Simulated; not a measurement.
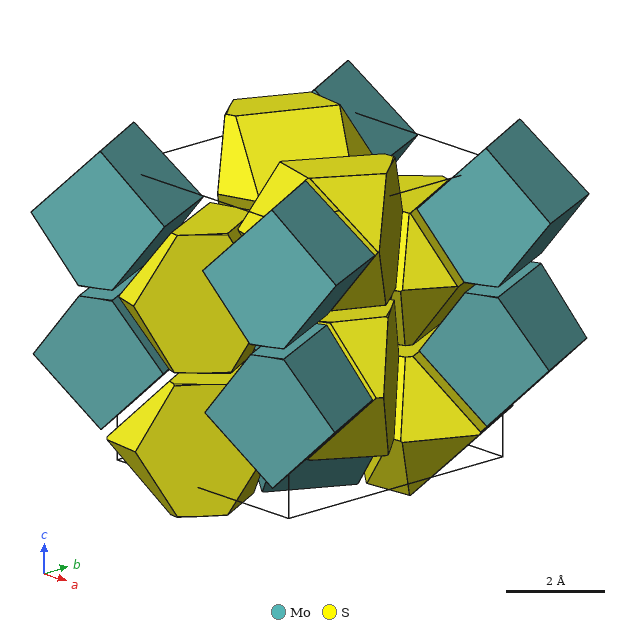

Computed Voronoi cells of the atoms in the unit cell of MoS₂ (space group P2_12_12 (No. 18), a = 5.184 Å, b = 5.946 Å, c = 6.315 Å, α = 90.00°, β = 90.00°, γ = 90.00°), coloured by the element inside, shrunk a little to part them. Origin: the geometry relaxed with DFT, PBEsol, plane waves, PAW.

| site | Wyckoff | x | y | z |
| --- | --- | --- | --- | --- |
| Mo1 | 2a | 0.0000 | 0.0000 | 0.4047 |
| S1 | 4c | 0.3221 | 0.1359 | 0.6251 |
| Mo2 | 2a | 0.0000 | 0.0000 | 0.8476 |
| S2 | 4c | 0.2977 | 0.1355 | 0.1278 |

> Rank the elements by the mean volume of their Voronoi cells.

S: 17.6 Å³ per atom, 73 % of the volume; Mo: 13.4 Å³ per atom, 27 % of the volume. The partition uses no radii, so it reflects positions alone and not ionic sizes.

Timing: the PBEsol relaxation behind this (12 atoms in its input) took 5.7 min on one NVIDIA H100 GPU, with 2 threads of AMD EPYC 7R13 (Zen 3). The host was shared, so the time is rough. The program was a development build.
